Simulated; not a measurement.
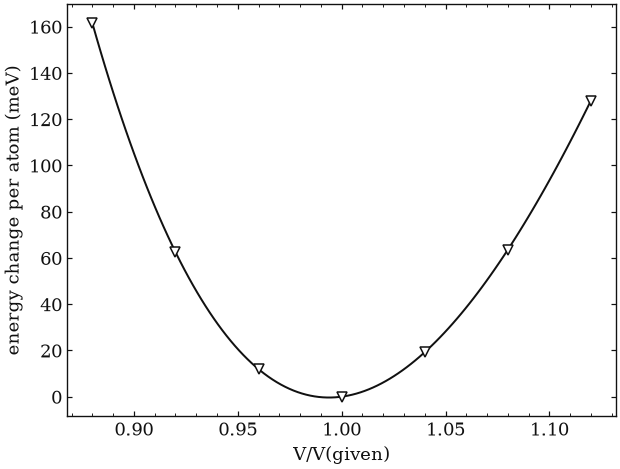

Plotted: energy change per atom against V/V(given).

Method: plane-wave DFT, scalar-relativistic PAW made under PBE with cores redone for the functional, no dispersion; the given relaxed cell is scaled uniformly, energy at zero smearing counts from the unscaled cell, pressure at the given Fermi-Dirac smearing is positive in compression. Level: BLYP, no spin polarisation.

Q: For which of these solids was it computed?
A. Ni, Pm-3m (No. 221), 13.3 Å³/atom
B. Al, P6_3/mmc (No. 194), 17.5 Å³/atom
C. Tl, P6/mmm (No. 191), 35.9 Å³/atom
D. Mo, Pm-3m (No. 221), 18.5 Å³/atom

A: D, Mo: energy change per atom from 0 meV to 161 meV, V0 18.34 Å³/atom, B0 173 GPa. The others give: Al, energy change per atom from 0.00 meV to 56.18 meV, V0 17.51 Å³/atom, B0 54.3 GPa; Ni, energy change per atom from 0.00 meV to 88.69 meV, V0 13.2 Å³/atom, B0 126 GPa; Tl, energy change per atom from 0.00 meV to 34.73 meV, V0 35.83 Å³/atom, B0 17.2 GPa.

For Ni, limits of the calculation: held non-magnetic: a magnetic state may lie lower.

Time and hardware: 28 timed runs behind this (BLYP equation of state) took 0.7 to 5.6 s of wall time each (median 2 s), on 2 threads of various Arm Neoverse processors. The hosts were shared with other jobs. The program was a development build.
